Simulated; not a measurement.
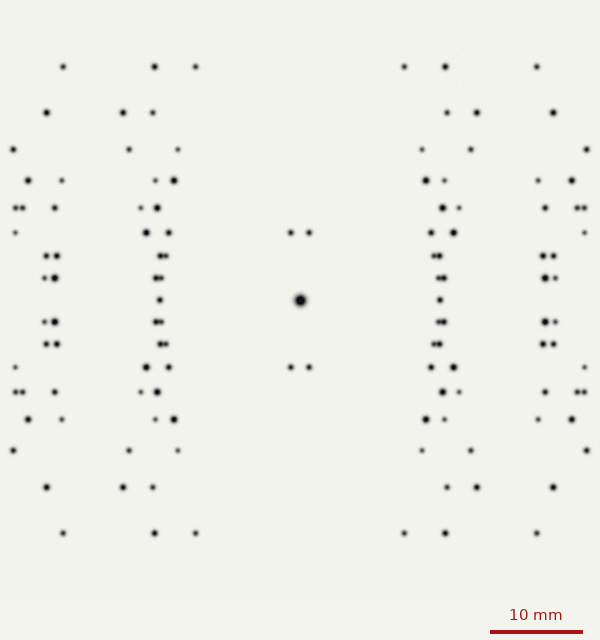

Simulated X-ray rotation photograph: Cu Kα radiation (λ = 1.5418 Å), cylindrical film of radius 28.65 mm unrolled, rotation axis vertical and normal to the beam, kinematic intensities without Lorentz or polarisation factors, the film spanning ±63° about the beam; spots down to d = 1.40 Å.

Q: What lattice repeat along the rotation axis do the layer lines give?

A: The first layer line lies 2.4 mm from the equator, so tan ν = 0.084, sin ν = 0.083 and the period is λ/sin ν = 18.51 Å. Further lines follow at 4.8, 7.4, 10.1, 13.1, 16.5, 20.6, 25.6 mm.

The crystal is KErO2, space group R-3m (No. 166), a = 3.397 Å, c = 18.191 Å (hexagonal axes). Structure: the geometry relaxed at fixed volume with DFT PBEsol, scalar-relativistic, plane waves, PAW.

Q: About which axis was it rotated?

A: About [101] (or an equivalent direction), whose length in the conventional cell is 18.506 Å. The period alone comes close to that of [001], [121] as well.

Timing: the PBEsol fixed-volume relaxation behind this (4 atoms in its input) needed 64 s of wall time on 4 threads (processor not recorded). The program was a development build.
